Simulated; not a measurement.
System: CaO, space group Pm-3m (No. 221) (cell built by us, not taken from a database).

Input of the run:
```
crystal:
  lattice:
    - [2.8344, 0.0, 0.0]
    - [0.0, 2.8344, 0.0]
    - [0.0, 0.0, 2.8344]
  atoms:
    - { symbol: Ca, position: [0.0, 0.0, 0.0] }
    - { symbol: O, position: [0.5, 0.5, 0.5] }
basis:
  ecutwfc: 420
kpoints:
  mp_grid: { grid: [8, 8, 8] }
hamiltonian:
  xc: pbesol
scf:
  occupations: { method: fixed }
output:
  eigenvalues: true
phonons:
  method: dfpt
  dielectric: true
  rigid_motions: translations
  eigenvectors: true
```

Command:
```bash
dft run input.yaml --threads 1 --pin off --max-ram 1228MiB --backend cpu --events-out ev --progress --plain --runs-dir out
```

Method: optical phonons of an insulator on the approach to the zone centre along x, y and z with the field of polar modes, imaginary frequencies are negative; plane waves with PAW datasets. Level: PBEsol, no spin polarisation.

wave cutoff 420 eV; k mesh 8×8×8; occupations fixed; pressure 7.6 GPa.

Describe the result: the polar optical modes, transverse and longitudinal, approaching the zone centre along x.

The transverse (TO, twofold) lines lie at 195.4 and the longitudinal (LO) ones at 556.9 cm⁻¹, the same along x, y and z by the cubic symmetry.

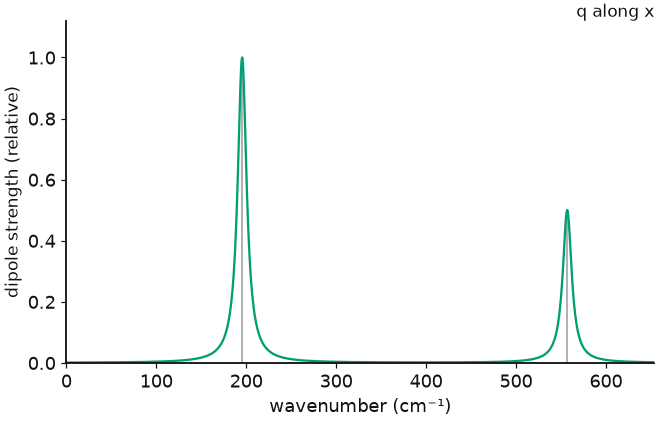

Lines are broadened by Lorentzians of 12 cm⁻¹ full width; the spectrum is scaled to its strongest line.

The PBEsol phonon run behind this took 15 s (wall time) on one thread of Arm Neoverse V2, with a peak memory of 0.37 GiB. The host was shared, so the time is rough. The program was a development build.
